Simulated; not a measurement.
N: several calculations on one system

## 1. Relaxation

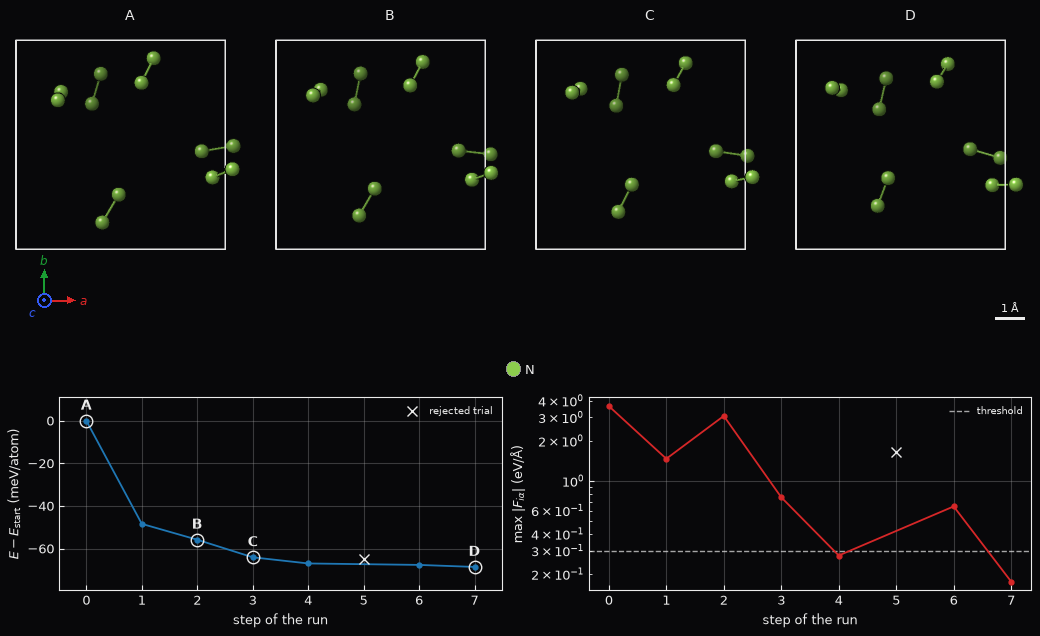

Frames of a relaxation of an amorphous cell of composition N, marked on the history of the run. The picture is a ball-and-stick view of the cell of the calculation, seen along the c axis.

The cell holds 6 N2. The run prepares the start of a later molecular dynamics calculation, from a guessed geometry.

Method: DFT PBE-D3(BJ), scalar-relativistic, plane waves, PAW. (plane-wave cutoff 420 eV; k-point mesh 1 × 1 × 1; occupations fermi dirac; smearing width 0.05 eV; no spin polarisation; atoms relaxed in a fixed cell; force threshold 0.3 eV/Å; at most 15 steps)

### Describe the path.

The atom that moves furthest is an N atom (0.76 Å along [−1 2 1]). The lattice vectors keep their values. Among the contacts that change: N–N 1.130 → 1.103 Å. After 6 accepted moves (7 points after the start) the energy has fallen by 68.6 meV per atom. The largest force component goes from 3.6 to 0.18 eV/Å. The line search rejected the trial step at point 5 of the run, counted from 0. The forces were under the threshold at step 4 (counted from 0), but the run went on from there. Cost: 23 s on 1 thread of Arm Neoverse N1, with other jobs on the host, peak memory 0.36 GiB. From step 0 to 2: an N atom moves most (0.34 Å), energy −55.8 meV per atom. From step 2 to 3: an N atom moves most (0.20 Å), energy −8.2 meV per atom. From step 3 to 7: N atoms move most (0.38 Å), energy −4.5 meV per atom.

Limits of the set-up: the periodic images lie only 7.3 Å apart, so the values are limited by the cell's size.

## 2. Dynamics

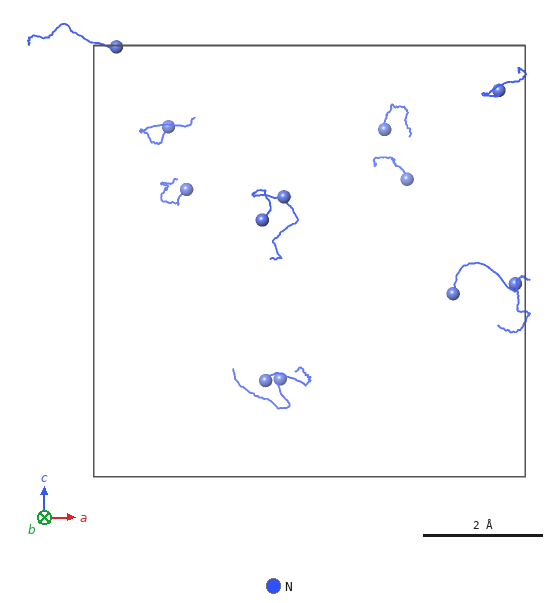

A Born-Oppenheimer molecular dynamics run of a periodic cell with 6 N2 at 0.729 g/cm³, 300 fs long. Lines trace each atom's path, in the colour of its element; spheres stand at the starting positions. Seen along the b axis in the simulation cell.

Level of theory: DFT PBE-D3(BJ), scalar-relativistic, plane waves, PAW. Set-up: plane-wave cutoff 420 eV; k-point mesh 1 × 1 × 1; Fermi-Dirac smearing 0.05 eV; Langevin thermostat (NVT); set temperature 350 K; time step 1 fs; friction 0.02 per fs.

What do the traces tell about the motion?

Answer. Root-mean-square distances from the starting positions over the second half, with the common drift of all atoms taken out: N 0.87 Å. The molecules turn and drift from their places.

Limits of the set-up: the periodic images lie only 7.3 Å apart, so the values are limited by the cell's size.

## 3. Dynamics

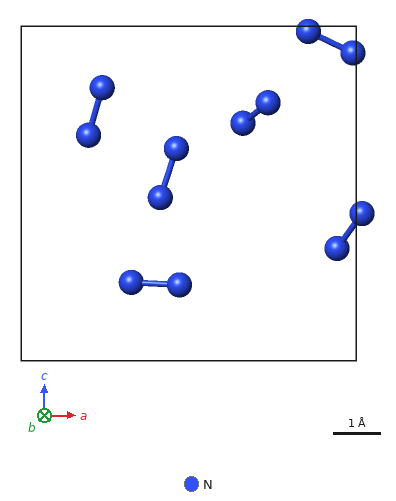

Starting frame of a dynamics run of a periodic cell with 6 N2 at 0.729 g/cm³. It starts from the last geometry of an earlier run, with fresh velocities. Style: ball-and-stick. Shown: the simulation cell, along the b axis.

Computed with an electronic-structure code, DFT PBE-D3(BJ), scalar-relativistic, plane waves, PAW.

Input
```yaml
crystal:
  lattice:
    - [7.260903, 0.0, 0.0]
    - [0.0, 7.260903, 0.0]
    - [0.0, 0.0, 7.260903]
  atoms:
    - { symbol: "N", position: [0.32434703, 0.73644215, 0.23043598] }
    - { symbol: "N", position: [0.46817938, 0.69260155, 0.22289954] }
    - { symbol: "N", position: [0.93880968, 0.48155389, 0.33181387] }
    - { symbol: "N", position: [1.01349492, 0.3978737, 0.43590555] }
    - { symbol: "N", position: [0.85324415, 0.16334697, 0.97986894] }
    - { symbol: "N", position: [0.98618165, 0.19072051, 0.91591128] }
    - { symbol: "N", position: [0.4109353, 0.34531177, 0.48362532] }
    - { symbol: "N", position: [0.45901525, 0.31951057, 0.63008558] }
    - { symbol: "N", position: [0.23741809, 0.67573523, 0.81202528] }
    - { symbol: "N", position: [0.19675899, 0.71749942, 0.66996863] }
    - { symbol: "N", position: [0.6578007, 0.88956064, 0.7057119] }
    - { symbol: "N", position: [0.73283429, 0.77747808, 0.76700595] }
basis:
  ecutwfc: 420.0
kpoints:
  mp_grid: { grid: [1, 1, 1] }
hamiltonian:
  xc: pbe
  dispersion: d3bj
scf:
  occupations: { method: fermi_dirac, width: 0.05 }
  lower_state_search: "off"
md:
  timestep: 1.5
  n_steps: 400
  ensemble: nvt_langevin
  temperature: 350.0
  initial_velocities: maxwell_boltzmann
  seed: 843179
  friction: 0.005
```

Launched with:
```bash
dft run input.yaml --threads 1 --pin off --max-ram 3072MiB --backend cpu --events-out ev --progress --plain --runs-dir out
```

> Predict how the run goes.

The mean temperature in the second half is 310 K (standard deviation 62 K). The potential energy in the second half lies on average 1.0 meV per atom below the first frame. In the second half of the run the atoms are, in the root-mean-square, this far from where they began (common drift taken out): N 1.23 Å. The molecules turn and drift from their places.

Along the run (each row but the first and the last is the mean over the interval that it begins):

```
time (fs)  potential energy (meV/atom)  T (K)
      0.0                          0.0    321
     75.0                         -0.7    350
    150.0                          0.0    335
    225.0                         -2.9    321
    300.0                         -2.6    262
    375.0                         -0.9    260
    450.0                         -2.6    342
    525.0                          2.1    377
    600.0                          1.1    365
```

The paths of the atoms:

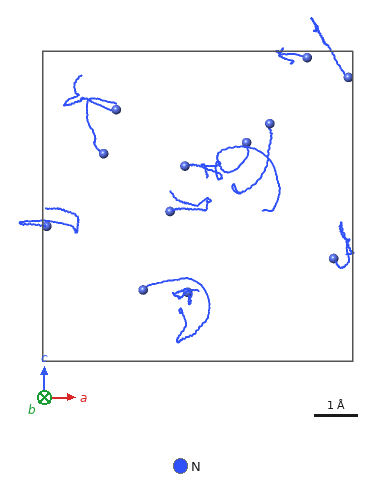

Limits of the set-up: the periodic images lie only 7.3 Å apart, so the values are limited by the cell's size.

Cost: 18 min on 1 thread of Arm Neoverse N1, with other jobs on the host, peak memory 0.36 GiB.
